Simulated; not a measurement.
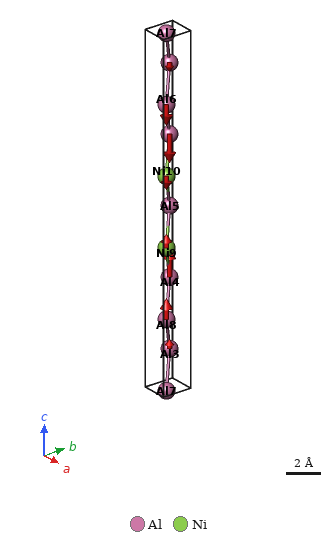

This is a relaxation of a crystal of Al₄Ni (a generated structure, set up in P-6m2) (coarse preliminary run). The starting structure is drawn; red arrows show the displacements (the part carried along by the change of the cell is left out), magnified 3 times.

The picture is a ball-and-stick view of the cell of the calculation, seen slightly off an axis.

Theory: DFT PBE, scalar-relativistic, plane waves, PAW. Settings: plane-wave cutoff 420 eV; k-point mesh 6 × 6 × 1; occupations gaussian; smearing width 0.1 eV; collinear spin; cell and atoms relaxed; force threshold 0.04 eV/Å; at most 70 steps.

Question: Atoms of which element are displaced furthest, and by how much?

Answer: Aluminium: up to 0.61 Å, against 0.29 Å for nickel.

Question: What did the optimiser do to the structure, and how much energy did it gain?

Answer: The largest moves relative to the cell, 0.61 Å, are those of Al atoms. By element the largest moves are Al 0.61 Å, Ni 0.29 Å. The volume changes by +3.0 %, with a = b 2.753 → 2.817 Å (+2.3 %), c 22.096 → 21.740 Å (−1.6 %). Some distances before and after: Al–Ni 2.722 → 2.467 Å, Al–Ni 2.722 → 2.490 Å, Al–Al 2.722 → 2.918 Å, Al–Al 2.722 → 2.873 Å. The space group stays P-6m2 (No. 187). Over 4 accepted moves (5 points after the start) the energy falls by 140 meV per atom. The largest force component goes from 1.8 to 0.017 eV/Å. Pressure: 2.61 GPa at the start and 0.12 GPa at the end. The SCF was repeated once at an unchanged geometry on a basis and grid sized afresh for the cell, which shifted the energy by 0.3 meV per atom at most. The program noted that the starting moments weren't kept. The run took 79 s on 1 thread of Arm Neoverse V2 (shared host), peak memory 0.4 GiB.

Limits of the set-up: the k-point mesh may be coarse for a cell with partly filled bands.
